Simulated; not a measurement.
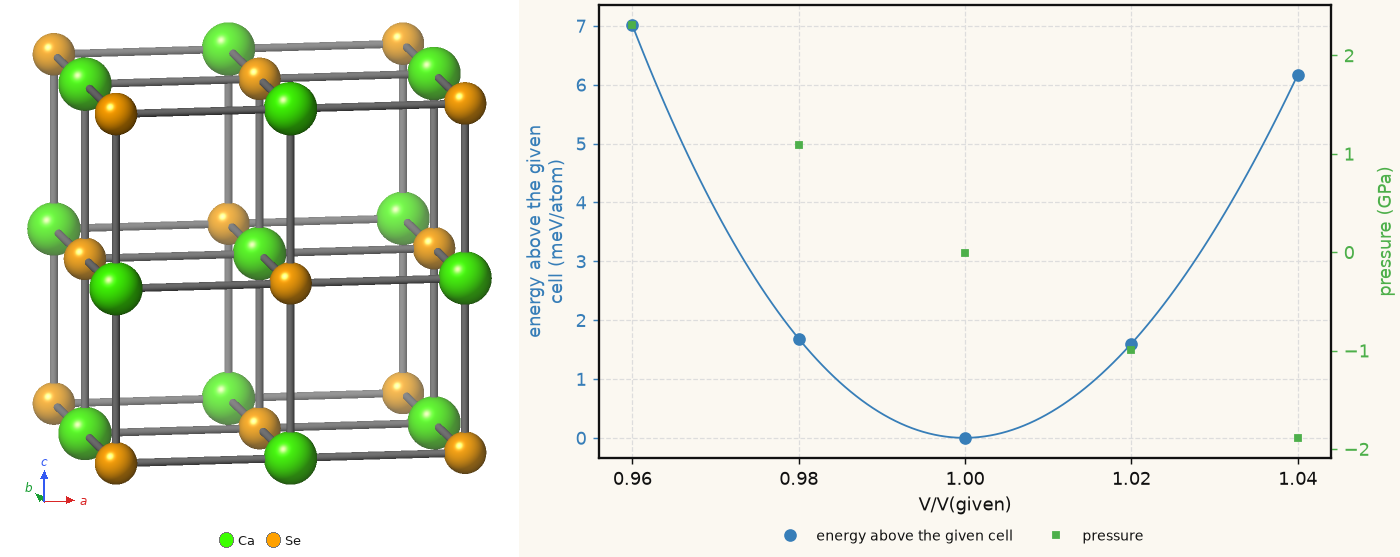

Caption: Energy above the given cell and pressure against V/V(given) for CaSe, space group Fm-3m (No. 225) (cell built by us, not taken from a database). The conventional cell is drawn beside the plot.

V(given) is 25.26 Å³/atom.

A third-order Birch–Murnaghan fit gives V0 = 25.26 Å³/atom, B0 = 52 GPa and B′ = 4.1. The energy above the given cell is 7.01 meV/atom at V/V(given) 0.96 and 6.17 meV/atom at 1.04; the lowest computed point is at V/V(given) 1.00 (0.00 meV/atom). The pressure falls from 2.306 GPa at V/V(given) 0.96 to −1.887 GPa at 1.04, and changes sign near 1.00.

Computed with an electronic-structure code: plane-wave density functional theory, PAW datasets, Gaussian smearing 0.05 eV: equation of state, the given cell scaled in volume with shape and atoms relaxed at each volume (as far as symmetry leaves them free); third-order Birch-Murnaghan fit. Level: PBEsol, no spin polarisation.

PAW set soft_2; wave cutoff 420 eV; k mesh 10×10×10.

Starting cell:
```yaml
crystal:
  lattice:
    - [0.00000, 2.93427, 2.93427]
    - [2.93427, 0.00000, 2.93427]
    - [2.93427, 2.93427, 0.00000]
  atoms:
    - { symbol: Ca, position: [0.50000, 0.50000, 0.50000] }
    - { symbol: Se, position: [0.00000, 0.00000, 0.00000] }
```

Run times: 5 of the runs behind this (PBEsol single point; inputs of 2 atoms) needed 1.3 to 3.4 s of wall time each (median 1.3 s), on 4 threads (processor not recorded). The program was a development build.
